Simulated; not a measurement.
Run report: FeSe$_{2}$, geometry relaxation (part 1 of 2)

System: FeSe$_{2}$ (P6/mmm, 3 atoms in the cell).
Method: DFT PBE, scalar-relativistic, plane waves, PAW, spin-polarised.

The structure was made by a generator, so it may or may not be a known phase. Figures and captions count atoms from 1; the log counts them from 0 in places.

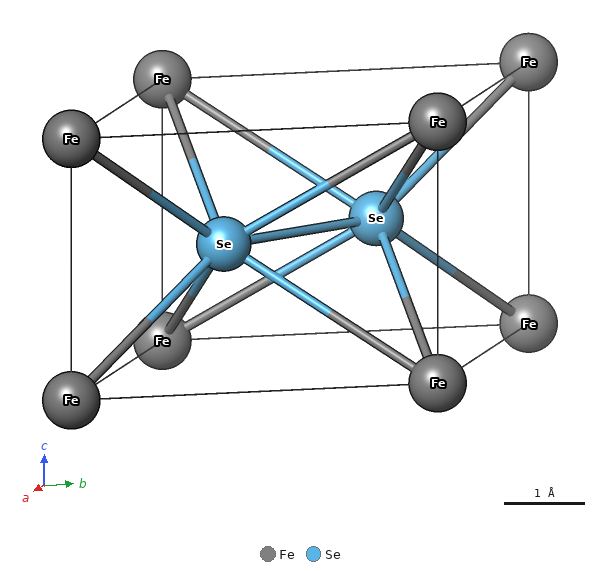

**Figure 1.** The structure as given in the input (ball-and-stick view of the cell of the calculation, seen slightly off an axis).

Input file:
```yaml
crystal:
  lattice:
    - [4.82057425, 0.0, 0.0]
    - [-2.41028713, 4.17473976, 0.0]
    - [0.0, 0.0, 3.34865473]
  atoms:
    - { symbol: Fe, position: [0.0, 0.0, 0.0], spin: 4.0 }
    - { symbol: Se, position: [0.33333333, 0.66666667, 0.5] }
    - { symbol: Se, position: [0.66666667, 0.33333333, 0.5] }
basis:
  ecutwfc: 420
kpoints:
  mp_grid: { grid: [6, 6, 6] }
hamiltonian:
  xc: pbe
scf:
  occupations: { method: gaussian, width: 0.1 }
  lower_state_search: "off"
output:
  forces: true
  stress: true
  eigenvalues: true
  populations: true
magnetization:
  spin_polarized: true
relax:
  adjacent_minimum: "off"
  f_tol: 0.04
  max_steps: 70
  cell: { stress_tol: 0.4 }
```

Machine: 1 thread of Arm Neoverse V2, 24 GiB of memory available, shared host.

Launch command:
```bash
dft run input.yaml --threads 1 --pin off --max-ram 2048MiB --backend cpu --events-out ev --progress --plain --runs-dir out
```

The program's output:
```
Engine: dft, aarch64-unknown-linux-gnu
Pseudopotentials: kind: paw
Pseudopotential: Fe, paw, valence charge 16, recommended cutoff 420 eV (normal), Fe.paw
Pseudopotential: Se, paw, valence charge 16, recommended cutoff 420 eV (normal), Se.paw
Functional definition: PBE
  parameter kappa = 0.804
  parameter beta = 0.06672455060314922
  exchange = pbe_x(kappa = kappa, mu = beta*pi^2/3)
  correlation = pbe_c(beta = beta)
Crystal: 3 atoms, lattice volume = 67.390 Å³
Basis set: ecut = 420 eV, 1283 PW (Γ), exchange–correlation on 72×72×48 points (8 copies of the dense FFT grid, shifted against one another)
Bands: 32, of which v1, the nominal top of the filled ones, is band 24 counted from 1 (23 counted from 0)
Symmetry: 24 space group operations
Space group: P6/mmm (ITA 191), of the structure as read, at distance tolerance 4.1e-5 Å
Magnetic group: BNS 191.233 (UNI 1463), of the structure as read, at distance tolerance 4.1e-5 Å
k-points: 28 of 216
Non-local potential: Fe, projectors of the file, l = 0: 3, l = 1: 2, l = 2: 3, l = 3: 1
Non-local potential: Se, projectors of the file, l = 0: 2, l = 1: 2, l = 2: 3, l = 3: 1
PAW form: soft (Blöchl's): semilocal exchange-correlation on the pseudo side does not see the compensation charge
PAW one-centre angular grid: Fe, 590 points (default); XC on 64 Gauss nodes
PAW one-centre angular grid: Se, 590 points (default); XC on 64 Gauss nodes
Initial density: superposition of atomic densities (chi_scale 0.1, normalization cell, long waves kept (reshape's long-wave potential 0.00 eV rms))
Starting moments: Σ|m| = 4 μB on 1 of 3 sites
Initial wavefunctions: pseudopotential atomic-orbital guess
Functional: x = pbe(κ = 0.804, μ = 0.2195149727645171), c = pbe(β = 0.06672455060314922)
SCF iter   1: F=—  HF=-15422.783728 eV  |F-HF|=—  |Δ(HF+E_count)|=         —  Δρ=3.35e-1 (↑4.56e-2 ↓3.35e-1)  dr2=1.13e2  dr2_m=1.51e1  M=0.496 μB ∫|m|=0.598 μB  β_m=0.30  ethr=3.10e-3  ⟨swp⟩=5.6  Hψ=6607  notcnv=0
preconditioner: auto → Kerker (q_TF=auto, 2.578 Å⁻¹)  [metal: Δε(μ)=0.019 eV  Ē_g=9.448 eV  σ=0.100 eV  W_gap=0.11  n_scr=20 (ndim 8)  ℏωp=20.2 eV  f_vac=0.000  D(μ)=2.13/eV (n_scr^D=8)]
spin=Collinear: Kerker preconditioning applied to the charge; magnetization (m = ρ↑ − ρ↓) channel mixes plain (no charge-response kernel on spin).
SCF iter   2: F=—  HF=-15422.501031 eV  |F-HF|=—  |Δ(HF+E_count)|=   2.83e-1  Δρ=1.43e-1 (↑1.43e-1 ↓1.38e-1)  dr2=4.77e1  dr2_m=9.95e-2  M=4.413 μB ∫|m|=4.570 μB  β_m=0.30  ethr=3.10e-3  ⟨swp⟩=4.0  Hψ=4626  notcnv=0  defer=127
SCF iter   3: F=—  HF=-15416.595617 eV  |F-HF|=—  |Δ(HF+E_count)|=    5.91e0  Δρ=6.78e-2 (↑4.19e-2 ↓6.78e-2)  dr2=6.97e0  dr2_m=1.28e-1  M=4.220 μB ∫|m|=4.382 μB  β_m=0.30  ethr=3.10e-3  ⟨swp⟩=3.2  Hψ=4239  notcnv=0  defer=114
Mixer restart at iter 3: flushing history
spin-set hold released at iteration 3 (the charge has settled, or the pull on large starting moments outlasts its swing): the magnetisation degrees of freedom join the quasi-Newton model from the next iteration; the mixer history was flushed
SCF iter   4: F=—  HF=-15416.446828 eV  |F-HF|=—  |Δ(HF+E_count)|=   1.49e-1  Δρ=1.12e-1 (↑1.68e-2 ↓1.12e-1)  dr2=1.09e1  dr2_m=2.16e0  M=2.496 μB ∫|m|=2.648 μB  β_m=0.19  ethr=3.10e-3  ⟨swp⟩=3.0  Hψ=4101  notcnv=0  defer=119
SCF iter   5: F=—  HF=-15415.990311 eV  |F-HF|=—  |Δ(HF+E_count)|=   4.57e-1  Δρ=1.69e-2 (↑1.69e-2 ↓1.63e-2)  dr2=1.52e-1  dr2_m=1.13e-1  M=3.573 μB ∫|m|=3.659 μB  β_m=0.32  ethr=3.10e-3  ⟨swp⟩=2.2  Hψ=2712  notcnv=0  defer=118
SCF iter   6: F=—  HF=-15416.108072 eV  |F-HF|=—  |Δ(HF+E_count)|=   1.18e-1  Δρ=4.76e-2 (↑7.54e-3 ↓4.76e-2)  dr2=1.98e0  dr2_m=3.88e-1  M=3.104 μB ∫|m|=3.210 μB  β_m=0.09  ethr=3.17e-4  ⟨swp⟩=2.3  Hψ=3505  notcnv=0  defer=101  recentre
SCF iter   7: F=—  HF=-15416.013709 eV  |F-HF|=—  |Δ(HF+E_count)|=   9.44e-2  Δρ=1.71e-2 (↑1.10e-2 ↓1.71e-2)  dr2=1.46e-1  dr2_m=9.36e-2  M=3.511 μB ∫|m|=3.595 μB  β_m=0.16  ethr=3.17e-4  ⟨swp⟩=2.1  Hψ=2666  notcnv=0  defer=101
SCF iter   8: F=—  HF=-15416.067153 eV  |F-HF|=—  |Δ(HF+E_count)|=   5.34e-2  Δρ=1.73e-2 (↑3.74e-3 ↓1.73e-2)  dr2=3.00e-1  dr2_m=3.46e-2  M=3.613 μB ∫|m|=3.739 μB  β_m=0.34  ethr=3.03e-4  ⟨swp⟩=2.3  Hψ=2696  notcnv=0  defer=101
SCF iter   9: F=—  HF=-15416.066817 eV  |F-HF|=—  |Δ(HF+E_count)|=   3.37e-4  Δρ=1.64e-2 (↑2.77e-3 ↓1.64e-2)  dr2=2.61e-1  dr2_m=3.70e-2  M=3.603 μB ∫|m|=3.728 μB  β_m=0.40  ethr=3.03e-4  ⟨swp⟩=1.1  Hψ=1907  notcnv=0  defer=100
SCF iter  10: F=—  HF=-15416.055855 eV  |F-HF|=—  |Δ(HF+E_count)|=   1.10e-2  Δρ=8.23e-3 (↑1.80e-3 ↓8.23e-3)  dr2=6.22e-2  dr2_m=1.11e-2  M=3.571 μB ∫|m|=3.679 μB  β_m=0.33  ethr=3.03e-4  ⟨swp⟩=1.5  Hψ=1770  notcnv=0  defer=100
SCF iter  11: F=—  HF=-15416.054724 eV  |F-HF|=—  |Δ(HF+E_count)|=   1.13e-3  Δρ=5.17e-3 (↑1.33e-3 ↓5.17e-3)  dr2=2.34e-2  dr2_m=4.91e-3  M=3.557 μB ∫|m|=3.661 μB  β_m=0.37  ethr=1.30e-4  ⟨swp⟩=1.0  Hψ=1749  notcnv=0  defer=100
SCF iter  12: F=—  HF=-15416.054833 eV  |F-HF|=—  |Δ(HF+E_count)|=   1.09e-4  Δρ=1.23e-3 (↑4.18e-4 ↓1.23e-3)  dr2=1.25e-3  dr2_m=3.14e-4  M=3.548 μB ∫|m|=3.642 μB  β_m=0.60  ethr=4.87e-5  ⟨swp⟩=1.0  Hψ=1712  notcnv=0  defer=100
SCF iter  13: F=—  HF=-15416.054936 eV  |F-HF|=—  |Δ(HF+E_count)|=   1.03e-4  Δρ=1.06e-4 (↑1.04e-4 ↓1.06e-4)  dr2=1.57e-5  dr2_m=3.56e-6  M=3.548 μB ∫|m|=3.638 μB  β_m=0.73  ethr=2.60e-6  ⟨swp⟩=1.2  Hψ=1904  notcnv=0  defer=98
SCF iter  14: F=—  HF=-15416.054944 eV  |F-HF|=—  |Δ(HF+E_count)|=   8.13e-6  Δρ=1.97e-4 (↑5.74e-5 ↓1.97e-4)  dr2=4.74e-5  dr2_m=4.21e-6  M=3.550 μB ∫|m|=3.640 μB  β_m=0.73  ethr=3.26e-8  ⟨swp⟩=2.1  Hψ=2603  notcnv=0  defer=98
SCF iter  15: F=—  HF=-15416.054944 eV  |F-HF|=—  |Δ(HF+E_count)|=   7.93e-8  Δρ=1.39e-4 (↑2.00e-5 ↓1.39e-4)  dr2=1.77e-5  dr2_m=2.83e-6  M=3.549 μB ∫|m|=3.638 μB  β_m=0.66  ethr=3.26e-8  ⟨swp⟩=2.0  Hψ=1945  notcnv=0  defer=98
SCF iter  16: F=—  HF=-15416.054943 eV  |F-HF|=—  |Δ(HF+E_count)|=   9.09e-7  Δρ=4.00e-5 (↑7.61e-6 ↓4.00e-5)  dr2=1.50e-6  dr2_m=2.38e-7  M=3.549 μB ∫|m|=3.638 μB  β_m=0.83  ethr=3.26e-8  ⟨swp⟩=1.0  Hψ=1682  notcnv=0  defer=98
SCF iter  17: F=—  HF=-15416.054943 eV  |F-HF|=—  |Δ(HF+E_count)|=   4.01e-8  Δρ=2.41e-5 (↑4.51e-6 ↓2.41e-5)  dr2=6.14e-7  dr2_m=7.46e-8  M=3.549 μB ∫|m|=3.638 μB  β_m=0.81  ethr=3.12e-9  ⟨swp⟩=1.0  Hψ=1682  notcnv=0  defer=98
SCF iter  18: F=-15416.054943 eV  HF=-15416.054943 eV  |F-HF|=1.61e-8  |Δ(HF+E_count)|=   3.14e-8  Δρ=3.59e-6 (↑1.67e-6 ↓3.59e-6)  dr2=1.71e-8  dr2_m=8.75e-10  M=3.549 μB ∫|m|=3.639 μB  ethr=2.08e-10  ⟨swp⟩=8.7  Hψ=7649  notcnv=0
SCF 1 converged in 18 iterations: F = -15416.054943 eV  dr2 = 1.71e-8
  greatest PAW one-centre occupation: 1.005 electrons in one spin orbital (limit 2), on the Fe atom at site 0 (counted from 0), in its partial waves of l = 1
relax step   1: F+E_penalty+E_count = -15416.05494308 eV  Δ(F+E_penalty+E_count) = +0.000e0 eV  max|allowed force component| = 4.009e-17 eV/Å  Δτ_max = 0.0000 Å  P = -6.764 GPa  Ω = 67.390 Å³  (18 SCF iters, dr2 threshold 1.00e-7 eV, accepted)
Crystal: 3 atoms, lattice volume = 60.646 Å³
Basis set: ecut = 420 eV, 1217 PW (Γ), exchange–correlation on 72×72×48 points (8 copies of the dense FFT grid, shifted against one another)
Initial density: handed on by an earlier stage of this run
Starting moments: Σ|m| = 4 μB on 1 of 3 sites; this step starts from the density that it was given
Initial wavefunctions: those handed on with the density
SCF iter   1: F=—  HF=-15416.401015 eV  |F-HF|=—  |Δ(HF+E_count)|=         —  Δρ=4.53e-2 (↑9.06e-3 ↓4.53e-2)  dr2=1.95e0  dr2_m=3.11e-1  M=2.969 μB ∫|m|=3.090 μB  β_m=0.30  ethr=3.10e-3  ⟨swp⟩=5.3  Hψ=6581  notcnv=0
preconditioner: auto → Kerker (q_TF=auto, 2.624 Å⁻¹)  [metal: Δε(μ)=0.001 eV  Ē_g=9.211 eV  σ=0.100 eV  W_gap=0.01  n_scr=20 (ndim 8)  ℏωp=21.3 eV  f_vac=0.000  D(μ)=3.52/eV (n_scr^D=32)]
spin=Collinear: Kerker preconditioning applied to the charge; magnetization (m = ρ↑ − ρ↓) channel mixes plain (no charge-response kernel on spin).
SCF iter   2: F=—  HF=-15416.398710 eV  |F-HF|=—  |Δ(HF+E_count)|=   2.30e-3  Δρ=3.57e-2 (↑1.43e-2 ↓3.57e-2)  dr2=1.26e0  dr2_m=7.32e-2  M=3.547 μB ∫|m|=3.703 μB  β_m=0.23  ethr=3.10e-3  ⟨swp⟩=2.4  Hψ=2781  notcnv=0  defer=114
SCF iter   3: F=—  HF=-15416.297895 eV  |F-HF|=—  |Δ(HF+E_count)|=   1.01e-1  Δρ=5.58e-3 (↑5.58e-3 ↓5.47e-3)  dr2=6.21e-2  dr2_m=1.13e-2  M=3.299 μB ∫|m|=3.417 μB  β_m=0.36  ethr=2.62e-3  ⟨swp⟩=2.1  Hψ=2163  notcnv=0  defer=113
SCF iter   4: F=—  HF=-15416.288253 eV  |F-HF|=—  |Δ(HF+E_count)|=   9.64e-3  Δρ=1.70e-3 (↑1.51e-3 ↓1.70e-3)  dr2=1.21e-2  dr2_m=3.90e-4  M=3.326 μB ∫|m|=3.448 μB  β_m=0.39  ethr=1.29e-4  ⟨swp⟩=2.0  Hψ=2442  notcnv=0  defer=115
SCF iter   5: F=—  HF=-15416.286953 eV  |F-HF|=—  |Δ(HF+E_count)|=   1.30e-3  Δρ=3.33e-3 (↑7.70e-4 ↓3.33e-3)  dr2=4.50e-3  dr2_m=1.81e-3  M=3.358 μB ∫|m|=3.485 μB  β_m=0.69  ethr=2.52e-5  ⟨swp⟩=1.4  Hψ=1714  notcnv=0  defer=115
SCF iter   6: F=—  HF=-15416.287167 eV  |F-HF|=—  |Δ(HF+E_count)|=   2.14e-4  Δρ=9.92e-4 (↑2.90e-4 ↓9.92e-4)  dr2=4.89e-4  dr2_m=1.58e-4  M=3.345 μB ∫|m|=3.479 μB  β_m=0.56  ethr=9.37e-6  ⟨swp⟩=1.9  Hψ=2255  notcnv=0  defer=115
SCF iter   7: F=—  HF=-15416.286925 eV  |F-HF|=—  |Δ(HF+E_count)|=   2.43e-4  Δρ=8.26e-4 (↑1.70e-4 ↓8.26e-4)  dr2=8.84e-4  dr2_m=7.62e-5  M=3.334 μB ∫|m|=3.470 μB  β_m=0.78  ethr=1.02e-6  ⟨swp⟩=2.0  Hψ=2829  notcnv=0  defer=115
SCF iter   8: F=—  HF=-15416.286902 eV  |F-HF|=—  |Δ(HF+E_count)|=   2.28e-5  Δρ=5.99e-4 (↑1.67e-4 ↓5.99e-4)  dr2=4.59e-4  dr2_m=2.91e-5  M=3.336 μB ∫|m|=3.472 μB  β_m=0.76  ethr=1.02e-6  ⟨swp⟩=1.0  Hψ=1673  notcnv=0  defer=115
SCF iter   9: F=—  HF=-15416.286878 eV  |F-HF|=—  |Δ(HF+E_count)|=   2.43e-5  Δρ=1.57e-4 (↑4.72e-5 ↓1.57e-4)  dr2=1.72e-5  dr2_m=4.62e-6  M=3.342 μB ∫|m|=3.479 μB  β_m=0.88  ethr=9.56e-7  ⟨swp⟩=1.0  Hψ=1677  notcnv=0  defer=115
SCF iter  10: F=—  HF=-15416.286876 eV  |F-HF|=—  |Δ(HF+E_count)|=   1.47e-6  Δρ=5.22e-5 (↑1.56e-5 ↓5.22e-5)  dr2=2.57e-6  dr2_m=3.66e-7  M=3.342 μB ∫|m|=3.478 μB  β_m=0.94  ethr=3.57e-8  ⟨swp⟩=1.0  Hψ=1677  notcnv=0  defer=115
SCF iter  11: F=—  HF=-15416.286876 eV  |F-HF|=—  |Δ(HF+E_count)|=   3.58e-8  Δρ=1.77e-5 (↑2.90e-6 ↓1.77e-5)  dr2=3.11e-7  dr2_m=3.63e-8  M=3.342 μB ∫|m|=3.478 μB  β_m=0.97  ethr=5.35e-9  ⟨swp⟩=1.0  Hψ=1677  notcnv=0  defer=115
SCF iter  12: F=-15416.286876 eV  HF=-15416.286876 eV  |F-HF|=6.53e-8  |Δ(HF+E_count)|=  2.11e-10  Δρ=8.31e-6 (↑1.62e-6 ↓8.31e-6)  dr2=7.01e-8  dr2_m=6.86e-9  M=3.342 μB ∫|m|=3.478 μB  ethr=6.25e-10  ⟨swp⟩=7.8  Hψ=6193  notcnv=0
SCF 2 converged in 12 iterations: F = -15416.286876 eV  dr2 = 7.01e-8
[... from here on the iterations of each SCF are left out, up to the last one ...]
relax step   2: F+E_penalty+E_count = -15416.28687607 eV  Δ(F+E_penalty+E_count) = -2.319e-1 eV  max|allowed force component| = 2.082e-17 eV/Å  Δτ_max = 0.0000 Å  P = -2.815 GPa  Ω = 60.646 Å³  energy of the carried Pulay correction = +1.120e-3 eV  (12 SCF iters, dr2 threshold 3.00e-7 eV, accepted)
Crystal: 3 atoms, lattice volume = 57.174 Å³
Basis set: ecut = 420 eV, 1109 PW (Γ), exchange–correlation on 72×72×48 points (8 copies of the dense FFT grid, shifted against one another)
preconditioner: auto → Kerker (q_TF=auto, 2.650 Å⁻¹)  [metal: Δε(μ)=0.002 eV  Ē_g=9.452 eV  σ=0.100 eV  W_gap=0.01  n_scr=20 (ndim 8)  ℏωp=22.0 eV  f_vac=0.000  D(μ)=3.96/eV (n_scr^D=44)]
spin=Collinear: Kerker preconditioning applied to the charge; magnetization (m = ρ↑ − ρ↓) channel mixes plain (no charge-response kernel on spin).
SCF 3 converged in 12 iterations: F = -15416.379694 eV  dr2 = 1.15e-8
relax step   3: F+E_penalty+E_count = -15416.37969396 eV  Δ(F+E_penalty+E_count) = -9.282e-2 eV  max|allowed force component| = 7.864e-17 eV/Å  Δτ_max = 0.0000 Å  P = -0.251 GPa  Ω = 57.174 Å³  energy of the carried Pulay correction = +1.740e-3 eV  (12 SCF iters, dr2 threshold 3.00e-7 eV, accepted)
Crystal: 3 atoms, lattice volume = 55.338 Å³
Basis set: ecut = 420 eV, 1095 PW (Γ), exchange–correlation on 72×72×48 points (8 copies of the dense FFT grid, shifted against one another)
preconditioner: auto → Kerker (q_TF=auto, 2.664 Å⁻¹)  [metal: Δε(μ)=0.004 eV  Ē_g=9.586 eV  σ=0.100 eV  W_gap=0.02  n_scr=14 (ndim 8)  ℏωp=22.3 eV  f_vac=0.000  D(μ)=3.48/eV (n_scr^D=32)]
spin=Collinear: Kerker preconditioning applied to the charge; magnetization (m = ρ↑ − ρ↓) channel mixes plain (no charge-response kernel on spin).
SCF 4 converged in 12 iterations: F = -15416.467744 eV  dr2 = 4.44e-10
relax step   4: F+E_penalty+E_count = -15416.46774438 eV  Δ(F+E_penalty+E_count) = -8.805e-2 eV  max|allowed force component| = 6.939e-17 eV/Å  Δτ_max = 0.0000 Å  P = +1.324 GPa  Ω = 55.338 Å³  energy of the carried Pulay correction = +2.077e-3 eV  (12 SCF iters, dr2 threshold 3.00e-7 eV, accepted)
Crystal: 3 atoms, lattice volume = 54.990 Å³
Basis set: ecut = 420 eV, 1065 PW (Γ), exchange–correlation on 72×72×48 points (8 copies of the dense FFT grid, shifted against one another)
preconditioner: auto → Kerker (q_TF=auto, 2.667 Å⁻¹)  [metal: Δε(μ)=0.017 eV  Ē_g=9.631 eV  σ=0.100 eV  W_gap=0.09  n_scr=14 (ndim 8)  ℏωp=22.4 eV  f_vac=0.000  D(μ)=3.59/eV (n_scr^D=32)]
spin=Collinear: Kerker preconditioning applied to the charge; magnetization (m = ρ↑ − ρ↓) channel mixes plain (no charge-response kernel on spin).
SCF 5 converged in 9 iterations: F = -15416.425087 eV  dr2 = 2.80e-8
relax step   5: F+E_penalty+E_count = -15416.42508720 eV  Δ(F+E_penalty+E_count) = +4.266e-2 eV  max|allowed force component| = 5.860e-17 eV/Å  Δτ_max = 0.0000 Å  P = +2.033 GPa  Ω = 54.990 Å³  energy of the carried Pulay correction = +2.136e-3 eV  (9 SCF iters, dr2 threshold 3.00e-7 eV, rejected (line search))
Crystal: 3 atoms, lattice volume = 56.261 Å³
Basis set: ecut = 420 eV, 1119 PW (Γ), exchange–correlation on 72×72×48 points (8 copies of the dense FFT grid, shifted against one another)
preconditioner: auto → Kerker (q_TF=auto, 2.657 Å⁻¹)  [metal: Δε(μ)=0.041 eV  Ē_g=9.510 eV  σ=0.100 eV  W_gap=0.22  n_scr=14 (ndim 8)  ℏωp=22.1 eV  f_vac=0.000  D(μ)=3.00/eV (n_scr^D=32)]
spin=Collinear: Kerker preconditioning applied to the charge; magnetization (m = ρ↑ − ρ↓) channel mixes plain (no charge-response kernel on spin).
SCF 6 converged in 15 iterations: F = -15416.475900 eV  dr2 = 1.25e-11
relax step   6: F+E_penalty+E_count = -15416.47590006 eV  Δ(F+E_penalty+E_count) = -8.156e-3 eV  max|allowed force component| = 1.696e-17 eV/Å  Δτ_max = 0.0000 Å  P = +0.066 GPa  Ω = 56.261 Å³  energy of the carried Pulay correction = +1.900e-3 eV  (15 SCF iters, accepted)
Basis set: ecut = 420 eV, 1119 PW (Γ), exchange–correlation on 64×64×40 points (8 copies of the dense FFT grid, shifted against one another)
Initial wavefunctions: pseudopotential atomic-orbital guess (no wavefunctions were taken with the density)
iter 1 solved again at ethr=1.19e-8 eV; its pass at ethr=3.10e-3 eV (dr2=5.71e-6 eV) is discarded
```

The PBE cell relaxation behind this (3 atoms in its input) took 58 s (wall time) on one thread of Arm Neoverse V2. The machine was shared, so the time is rough. The program was a development build.
